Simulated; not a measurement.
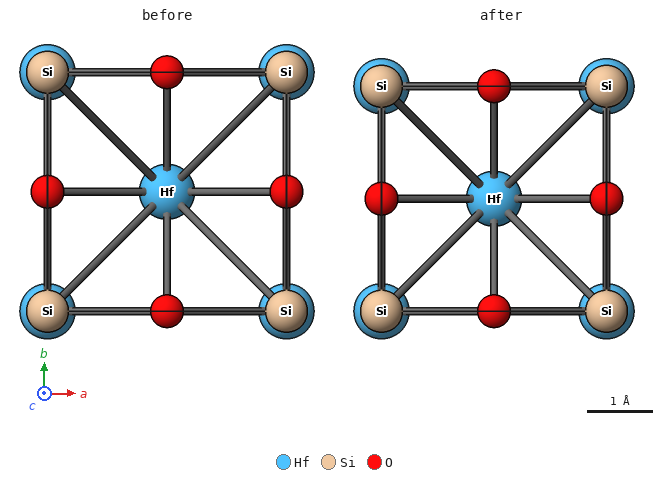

The structure of a crystal of Hf$_{2}$SiO$_{6}$ (a generated structure, set up in I4/mmm) (coarse preliminary run) before (left) and after (right) a relaxation, at one scale.

A ball-and-stick model of the conventional cell (2 times the calculation's cell), seen along the c axis. Lengths and directions refer to the drawn axes.

Level of theory: DFT PBE, scalar-relativistic, plane waves, PAW. (plane-wave cutoff 420 eV; k-point mesh 6 × 6 × 6; occupations gaussian; smearing width 0.1 eV; no spin polarisation; cell and atoms relaxed; force threshold 0.04 eV/Å; at most 70 steps)

What changed between the two?

Answer. The largest moves relative to the cell, 0.096 Å, are those of O atoms. Largest moves by element: O 0.096 Å, Hf 0.042 Å. Si stays in place. The volume changes by −15.9 %, with a = b 3.716 → 3.499 Å (−5.8 %), c 15.766 → 14.959 Å (−5.1 %). Some distances before and after: Hf–Si 3.716 → 3.483 Å, Hf–Hf 3.716 → 3.499 Å, Hf–O 2.276 → 2.172 Å. Among the angles between lasting bonds that change: Hf–O–Hf 109.5° → 107.3°. The space group stays I4/mmm (No. 139). After 4 accepted moves (7 points after the start) the energy has fallen by 1.852 eV per cell of the calculation. Largest force component: 0.75 eV/Å at the start, 0.0035 eV/Å at the end. Pressure: −26.01 GPa at the start and 0.03 GPa at the end. The line search rejected the trial step at point 2 of the run, counted from 0. The SCF was repeated twice at an unchanged geometry on a basis and grid sized afresh for the cell, which shifted the energy by 35.3 meV per cell of the calculation at most.

The PBE cell relaxation behind this (9 atoms in its input) took 89 s of wall time on one thread of Intel Xeon at 2.7 GHz, with a peak memory of 0.5 GiB. The command was `dft run input.yaml --threads 1 --pin off --max-ram 2560MiB --backend cpu --events-out ev --progress --plain --runs-dir out`. The host was shared, so the time is rough. The program was a development build.
